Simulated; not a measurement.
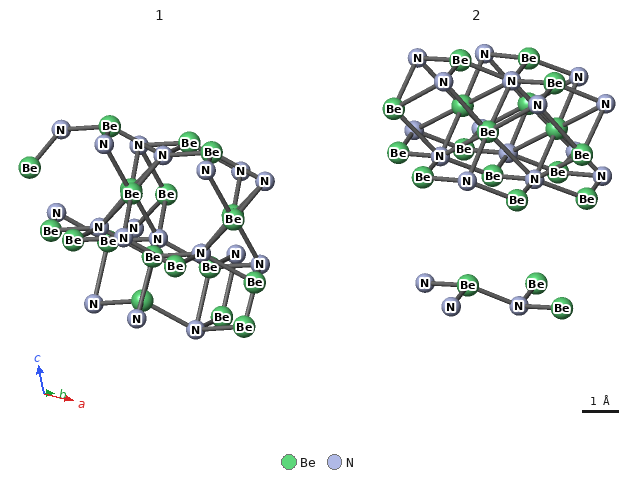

Two geometries of a crystal of Be3N2 (built on the Li3Al2-166 type type), drawn at one scale. One is the start of a relaxation, the other its converged end. The picture is a ball-and-stick view of the atoms within 4.2 Å of the atom that moves most (axes of the cell of the calculation, reduced to other axes), seen slightly off an axis. Lengths and directions refer to the drawn axes.

Computed with DFT, PBEsol, plane waves, PAW. Settings: plane-wave cutoff 420 eV; k-point mesh 8 × 4 × 8; occupations fermi dirac; smearing width 0.05 eV; no spin polarisation; cell and atoms relaxed; force threshold 0.01 eV/Å; at most 120 steps.

**Which geometry has the lower energy?**

Structure 1 is the relaxed one. Case: shaken. The energy falls by 2.316 eV per cell of the calculation in 17 accepted moves (20 points after the start). Largest force component: 1.5 eV/Å at the start, under 0.0001 eV/Å at the end. The pressure goes from −0.40 to 0.00 GPa. The SCF was repeated 3 times at an unchanged geometry on a basis and grid sized afresh for the cell, which shifted the energy by 36.0 meV per cell of the calculation at most. The atom that moves furthest relative to the cell is a Be atom (0.64 Å along [0 −3 −2]). Largest moves by element: Be 0.64 Å, N 0.39 Å. Cell: a 2.765 → 2.998 Å (+8.4 %), b 4.717 → 4.715 Å (0.0 %), c 6.585 → 5.635 Å (−14.4 %), α 97.6° → 120.3°, β 101.0° → 105.4°, γ 90.2° → 90.0°. Volume −21.7 %. Near-neighbour distances that change, for instance: Be–N 3.954 → 1.796 Å, Be–N 3.917 → 1.796 Å, Be–N 1.991 → 2.649 Å, Be–N 2.027 → 2.649 Å. New near contacts form, among them: Be–N (3.91 → 1.80 Å), Be–N (3.92 → 1.80 Å), Be–N (3.95 → 1.80 Å). Near contacts open, among them: Be–N (1.99 → 2.65 Å), Be–N (2.00 → 2.65 Å), Be–N (2.03 → 2.65 Å). Bond angles that change, for instance: N–Be–N 93.0° → 122.2°, N–Be–N 94.7° → 122.2°, N–Be–N 178.8° → 157.8°. The space group (tolerance 0.01 Å) goes from P1 (No. 1) to C2/c (No. 15). Cost: 4.1 min on 2 threads of Arm Neoverse V2 (shared host), peak memory 0.52 GiB.
